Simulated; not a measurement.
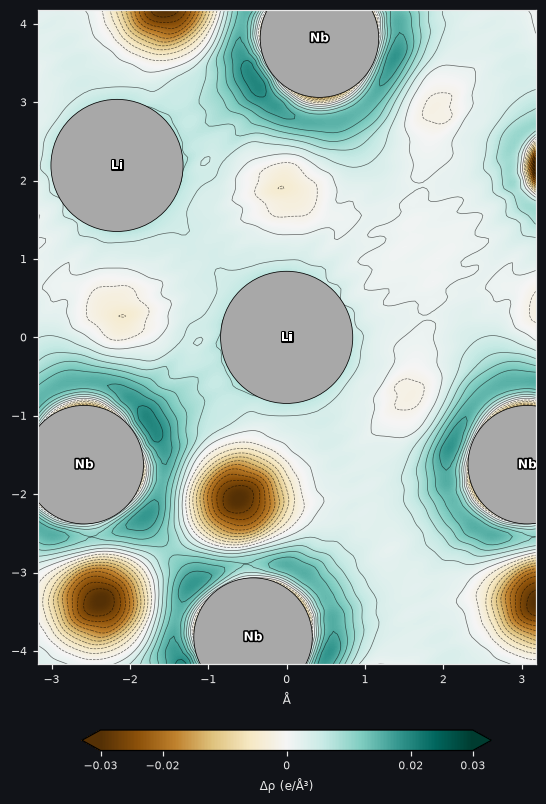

LiNbO3. Difference of the valence pseudo-densities of two functionals at the same geometry, on the (11̄0) plane of the calculation cell: one of LDA and r2SCAN less the other.

Both computed with an electronic-structure code (plane waves, PAW), on the same k-point mesh. Grey discs cover the atomic cores.

Which was subtracted from which, and what does the map show?

Answer. It is LDA less r2SCAN. Against r2SCAN, LDA gives more density around Li (+0.004 e/Å³ on average at 1.0 Å from the nucleus) and more density around Nb (+0.010 e/Å³ on average at 1.1 Å from the nucleus).

Cost: of two timed runs behind this, the shorter took 4.8 s of wall time and the longer 9.2 s, on 4 threads of Intel Xeon Platinum 8488C (Sapphire Rapids). Shared hosts; development build.
